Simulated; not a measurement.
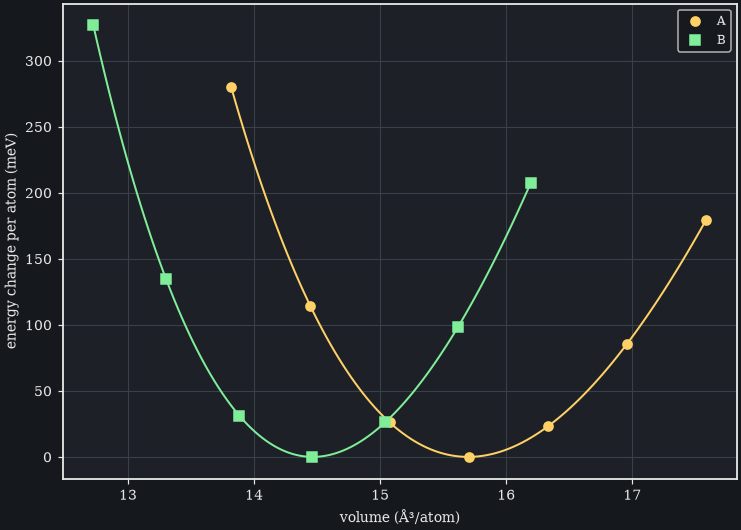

The figure compares two calculations of the energy against volume, each curve from its own zero. The first is for Re, space group Im-3m (No. 229).

The cell holds 1 atom.

Computed with an electronic-structure code: plane-wave DFT, scalar-relativistic PAW made under PBE with cores redone for the functional, no dispersion; the given relaxed cell is scaled uniformly, energy at zero smearing counts from the unscaled cell, pressure at the given Fermi-Dirac smearing is positive in compression. Level: LDA, no spin polarisation.

| setting | value |
| --- | --- |
| wave cutoff | 420 eV |
| smearing width | 0.1 eV |
| k mesh | 16×16×16 |

In the second, the level changes from LDA to BLYP, each curve being scaled from that level's own relaxed cell.

Q: Which of A and B is the second calculation, and what did the change do?

A: A. The equilibrium volume rises from 14.47 to 15.70 Å³/atom (+8.5 %) and the bulk modulus falls from 395 to 314 GPa (−21 %). As usual, the local density approximation binds more tightly than this gradient-corrected functional.

V0 and the bulk modulus come from third-order Birch–Murnaghan fits.

Cost: 14 timed runs behind this needed 0.74 to 0.95 s of wall time each (median 0.9 s), on 2 threads of Arm Neoverse V1 (where recorded). Some hosts were shared with other jobs. The program was a development build.
